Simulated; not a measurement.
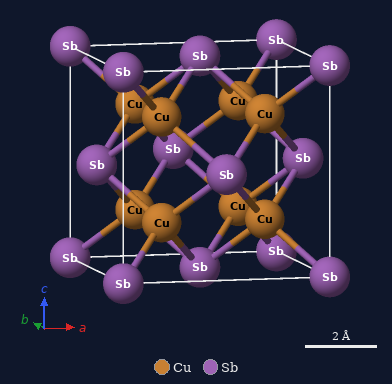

The image is a ball-and-stick drawing of a crystal, viewed slightly off an axis. The parallelepiped is the conventional unit cell. Cell: a = 6.08 Å, b = 6.08 Å, c = 6.08 Å, α = 90.00°, β = 90.00°, γ = 90.00°.

Starting structure: a random cell made by a generator, so it need not be a real form of the compound. Earlier steps of the study may have refined or changed the cell and positions. An electronic-structure calculation with the program was run on it.

Question: What is this?

Answer: The solid is Cu$_{2}$Sb. Its lattice is face-centred cubic, its space group Fm-3m (No. 225). Type of structure: antifluorite. With Z = 4, the cell contains 8 Cu, 4 Sb. Around each Cu lie four Sb in a tetrahedral arrangement at about 2.6 Å. Each Sb has eight Cu in a cubic arrangement at about 2.6 Å. The bonds build a three-dimensional framework.

Electronic-structure method: unnamed code, DFT PBE, scalar-relativistic, plane waves, PAW. Parameters: a cutoff energy of 420 eV, k-points about 0.13 Å⁻¹ apart, Gaussian smearing of 0.1 eV, no spin polarisation.

Question: Metal or not?

Answer: A metal: bands cross the Fermi level.

Question: What charge does Bader's analysis assign to each element?

Answer: Cu +0.06 e; Sb -0.13 e.

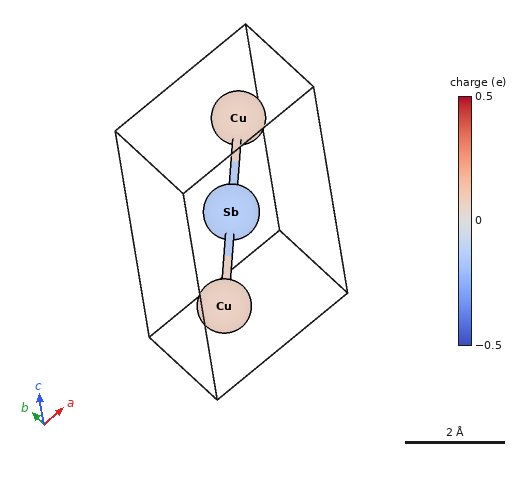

The atoms coloured by those charges. The run's cell of 3 atoms is drawn, so axes and origin can differ from the first picture.

Question: Is the structure in equilibrium?

Answer: Yes. All forces vanish to within 0.01 eV/Å. The pressure is 0.0 GPa, close to zero.

The PBE single point behind this (3 atoms in its input) needed 39 s (wall time) on one thread of Intel Xeon 6975P-C (Granite Rapids), with a peak memory of 0.59 GiB. Launch command: `dft run input.yaml --threads 1 --pin off --max-ram 2048MiB --backend cpu --events-out ev --progress --plain --runs-dir out`. The host was shared, so the time is rough. The program was a development build.
